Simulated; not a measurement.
System: ZrN, space group Fm-3m (No. 225) (cell built by us, not taken from a database).

Input of the run:
```
crystal:
  lattice:
    - [0.0, 2.275766298, 2.275766298]
    - [2.275766298, 0.0, 2.275766298]
    - [2.275766298, 2.275766298, 0.0]
  atoms:
    - { symbol: Zr, position: [0.5, 0.5, 0.5] }
    - { symbol: "N", position: [0.0, 0.0, 0.0] }
basis:
  ecutwfc: 420
  ecutrho_ratio: 4
kpoints:
  mp_grid: { grid: [12, 12, 12] }
hamiltonian:
  xc: pbesol
scf:
  occupations: { method: gaussian, width: 0.15 }
output: {}
phonons:
  method: fd
  supercell: [3, 3, 3]
  qpath:
    path:
      - [[0.0, 0.0, 0.0], [0.5, 0.0, 0.5], [0.625, 0.25, 0.625]]
      - [[0.375, 0.375, 0.75], [0.0, 0.0, 0.0], [0.5, 0.5, 0.5], [0.5, 0.25, 0.75], [0.5, 0.0, 0.5]]
    npoints: 6
  temperatures: { t_min: 0, t_max: 1000, t_step: 100 }
```

Command:
```bash
dft run input.yaml --threads 4 --pin off --max-ram 8192MiB --backend cpu --events-out ev --progress --plain --runs-dir out
```

How it was computed, with an electronic-structure code: plane-wave density functional theory, PAW datasets, Gaussian smearing 0.15 eV: harmonic lattice thermodynamics at fixed volume from displacements in the supercell given; kB is Boltzmann's constant. Level: PBEsol, no spin polarisation.

PAW set soft_2; wave cutoff 420 eV; symmetry use detected; k mesh of unit cell 12×12×12; supercell (3, 3, 3).

Describe the result: the phonon free energy and phonon entropy against temperature. The temperature takes the values 100, 200, 300, 400, 500, 600, 700, 800, 900, 1000 K.

The phonon free energy falls from 63 meV/atom at temperature 100 K to −211 meV/atom at 1000 K. The phonon entropy rises from 0.434 kB/atom at temperature 100 K to 5.525 kB/atom at 1000 K. The zero point phonon energy is 63.7 meV/atom.

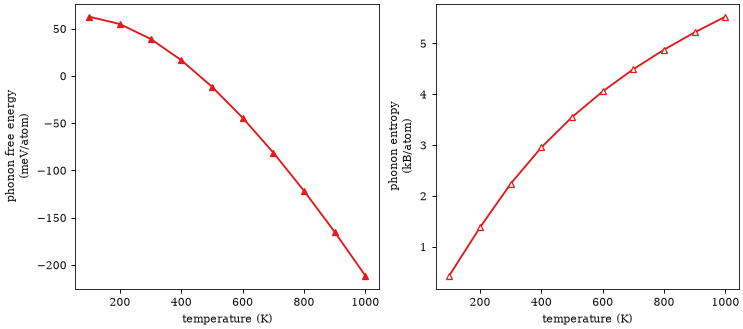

Caveats: a metal or a gap under 0.1 eV, low and unstable modes depend on mesh and smearing.

Time and hardware: the PBEsol phonon run behind this took 3.2 min of wall time on 4 threads of Arm Neoverse V1, with a peak memory of 4.4 GiB. The host was shared with other jobs. The program was a development build.
